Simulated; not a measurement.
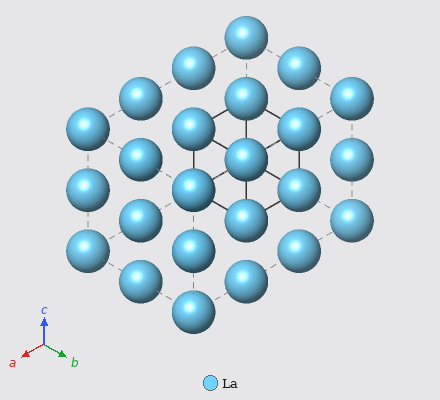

La (Pm-3m, No. 221): the input geometry of an electronic-structure calculation (not necessarily at equilibrium); the starting structure was generated, so it need not be a known form of this composition.

```
CELL_PARAMETERS angstrom
3.32181 0.00000 0.00000
0.00000 3.32181 0.00000
0.00000 0.00000 3.32181
ATOMIC_POSITIONS crystal
La 0.00000 0.00000 0.00000
```

**What will a dark-field STEM-like image along [111] show? Simulated incoherent Z contrast: every atom adds Z^1.7 spread by a probe of 1.29 Å full width; channelling and multiple scattering are left out.**

The columns repeat on a hexagonal net with a repeat of 2.71 Å (plane group p6mm). All columns are alike (La). The shortest distance between visible columns is 2.71 Å in projection. Along the beam the structure repeats every 5.75 Å (by the cell; the image doesn't show it).

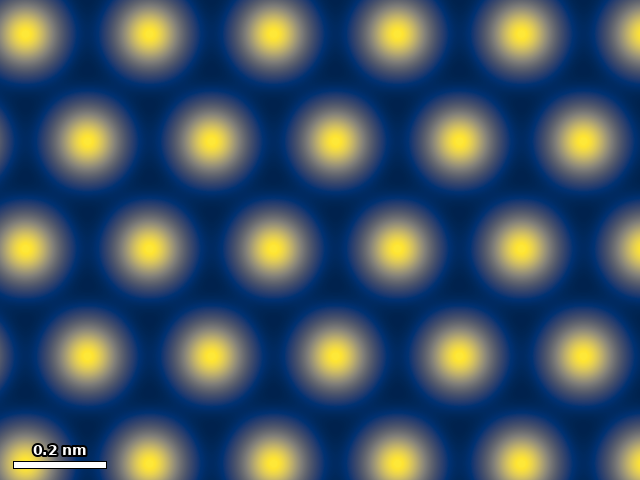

The simulated image.

Timing: a run of the calculation behind this took 7 s of wall time on 2 threads of Arm Neoverse V1, with a peak memory of 0.38 GiB. The host was shared, and the program was a development build.
